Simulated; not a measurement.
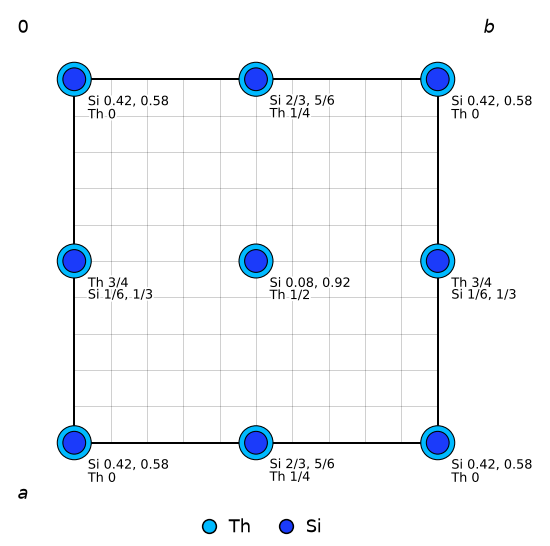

Plan of a unit cell projected along c (a down the page, b across); the numbers are heights as fractions of c, and atoms on the cell's edges are repeated. The grid marks tenths of a and b. Source: the geometry relaxed at fixed volume with DFT r2SCAN, scalar-relativistic, plane waves, PAW. Symmetry computed with spglib at a tolerance of 0.002 Å; standard conventional cell.

a = 4.138 Å, b = 4.138 Å, c = 14.406 Å, α = 90.00°, β = 90.00°, γ = 90.00°.

What does the cell contain?

4 Th, 8 Si: ThSi2, Z = 4.

Which space group?

I4_1/amd, No. 141, origin choice 1, body-centred tetragonal.

Give the independent sites, coordinates to two places.

```csv
atom,site,symmetry,x,y,z
Th,4a,-4m2,0.00,0.00,0.00
Si,8e,2mm.,0.00,0.00,0.42
```

Timing: the r2SCAN fixed-volume relaxation behind this (6 atoms in its input) needed 18 s on 8 threads (processor not recorded). The program was a development build.
